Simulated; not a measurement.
```
CELL_PARAMETERS angstrom
4.99790 0.00000 0.00000
0.00000 0.00000 -4.99790
0.00000 4.99790 0.00000
ATOMIC_POSITIONS crystal
Ir 0.50000 0.50000 0.00000
Ir 0.00000 0.50000 0.50000
Ir 0.00000 0.00000 0.00000
Ir 0.50000 0.00000 0.50000
O 0.25000 0.75000 0.25000
O 0.75000 0.75000 0.75000
O 0.75000 0.25000 0.25000
O 0.25000 0.25000 0.75000
```

Space group F-43m; started from the zinc blende prototype, which need not be the ambient phase; computed pressure about −20 GPa in this cell; spin-polarised.

These are results of DFT r2SCAN, scalar-relativistic, plane waves, PAW, not measurements.

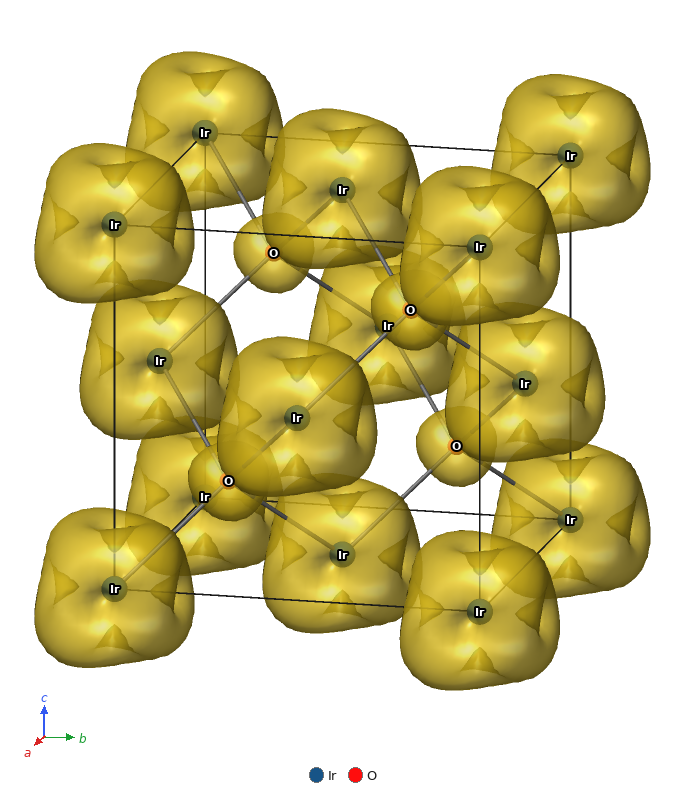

IrO. Isosurfaces of the spin density (up minus down) at +0.06 (yellow) and −0.06 e/Å³ (cyan), seen slightly off an axis. Sticks mark near contacts.

Which atoms carry the moments, and with what signs?

The largest spin moments sit on Ir: +0.9 μB (×4) in one cell of 8 atoms, with smaller moments on other sites: O (up to +0.11 μB): parallel moments (a ferromagnetic arrangement) in this solution. The cell of the calculation (2 atoms) carries 1.3 μB of net spin moment. Only one sign reaches the isovalue.

Cost: the r2SCAN single point behind this (2 atoms in its input) needed 55 s of wall time on one thread of Intel Xeon Platinum 8488C (Sapphire Rapids), with a peak memory of 0.6 GiB. The command was `dft run input.yaml --threads 1 --pin off --max-ram 2560MiB --backend cpu --events-out ev --progress --plain --runs-dir out`. The host was shared, and the program was a development build.
